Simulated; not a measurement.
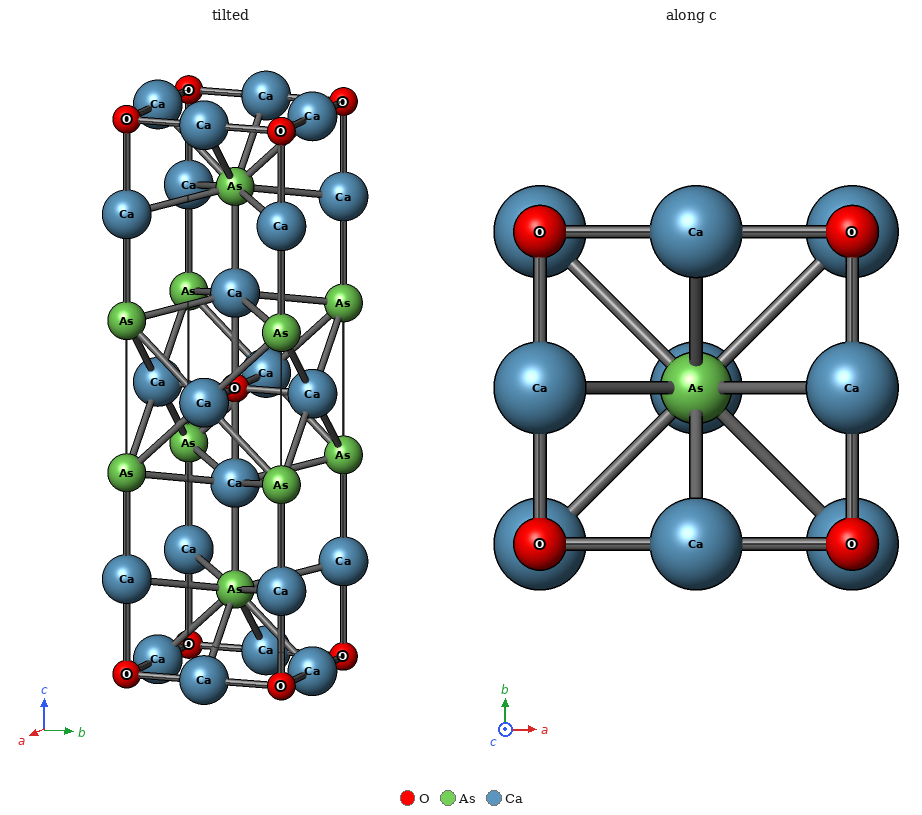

The figure gives a ball-and-stick picture of the atoms, viewed slightly off an axis and along the c axis. The wireframe shows the conventional unit cell. Cell: a = 4.54 Å, b = 4.54 Å, c = 15.39 Å, α = 90.00°, β = 90.00°, γ = 90.00°.

Source of the structure: a generated cell, made by putting these elements into a known structure type (the compound may or may not exist in this form). Relaxation method: unnamed code, DFT, PAW plane waves, r2SCAN.

Q: Caption:

A: The structure is one of Ca$_{4}$As$_{2}$O. Space group I4/mmm (No. 139), lattice body-centred tetragonal. In the cell are 8 Ca, 4 As, 2 O, which makes 2 formula units. About every O there are six Ca in a distorted octahedral arrangement at about 2.3 to 2.6 Å. Each As atom has nine Ca at about 2.9 to 3.2 Å around it. Ca takes two kinds of site: 4e with five As and one O in a distorted octahedral arrangement (about 2.9 to 3.2 Å to As, 2.6 Å to O); 4c with four As and two O in a distorted octahedral arrangement (about 3.1 Å to As, 2.3 Å to O). The bonds build a three-dimensional framework.

Computational set-up: DFT, PAW plane waves, r2SCAN, a plane-wave cutoff of 500 eV, k-points about 0.24 Å⁻¹ apart, Methfessel-Paxton smearing of 0.051 eV, no spin polarisation.

Q: What does the calculation say: metal or gapped?

A: A semiconductor at this level, with a gap of 1.58 eV on the k-mesh.

Q: List the Bader charges.

A: Ca +1.41 to +1.46 e; As -2.10 e; O -1.53 e.

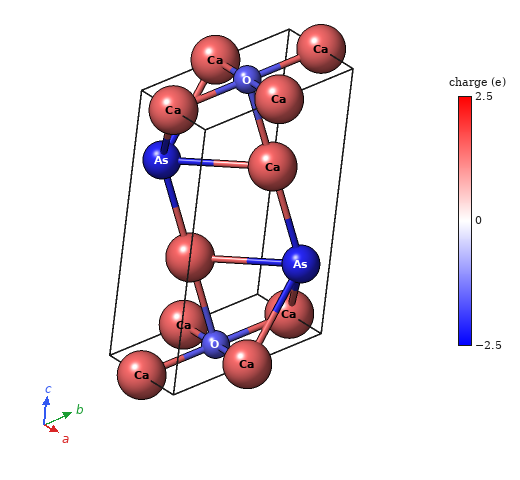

The atoms coloured by those charges. The run's cell of 7 atoms is drawn, so axes and origin can differ from the first picture.

Q: Do the forces and the stress vanish for this geometry?

A: Yes. All forces vanish to within 0.01 eV/Å. The pressure is 0.0 GPa, close to zero.

Run time: the run behind this (7 atoms in its input) took 2.2 min of wall time on 2 threads (processor not recorded). Launch command: `dft run input.yaml --threads 2 --pin off --max-ram 3584MiB --backend cpu --events-out ev --progress --plain --runs-dir out`. The program was a development build.
